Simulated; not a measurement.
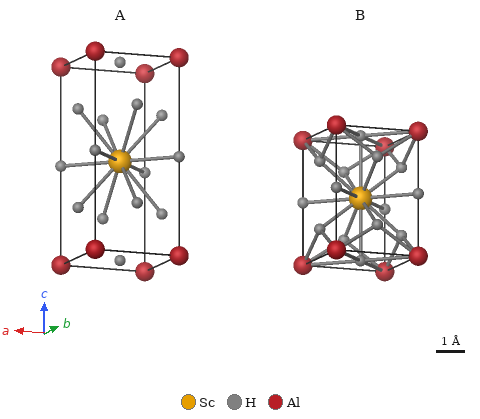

Two geometries of a crystal of ScAlH6 (built on the TaNbAl6-123 type type), drawn at one scale. One is the start of a relaxation, the other its converged end. The picture is a ball-and-stick view of the cell of the calculation, seen from a free direction.

Computed with DFT, PBEsol, plane waves, PAW. Settings: plane-wave cutoff 420 eV; k-point mesh 6 × 6 × 4; occupations fermi dirac; smearing width 0.03 eV; no spin polarisation; cell and atoms relaxed; force threshold 0.01 eV/Å; at most 120 steps.

### Which geometry has the lower energy?

Structure B is the relaxed one. The largest moves relative to the cell, 0.11 Å, are those of H atoms. Sc and Al stay in place. The volume changes by −40.0 %, with a = b 3.328 → 3.245 Å (−2.5 %), c 7.408 → 4.671 Å (−36.9 %). Some distances before and after: H–Sc 3.704 → 2.336 Å, Al–H 2.496 → 1.941 Å, H–Sc 2.484 → 2.061 Å, Sc–Sc 3.328 → 3.245 Å. New near contacts form, among them: H–Sc (3.70 → 2.34 Å). Bond angles that change, for instance: Sc–H–Sc 84.1° → 103.9°. The space group stays P4/mmm (No. 123). After 13 accepted moves (15 points after the start) the energy has fallen by 419 meV per atom. The largest force component goes from 0.43 to 0.00017 eV/Å. The pressure goes from −19.69 to 0.00 GPa. The SCF was repeated twice at an unchanged geometry on a basis and grid sized afresh for the cell, which shifted the energy by 1.1 meV per atom at most. The run took 11 s on 4 threads of Arm Neoverse V1, on a shared host, peak memory 0.4 GiB.
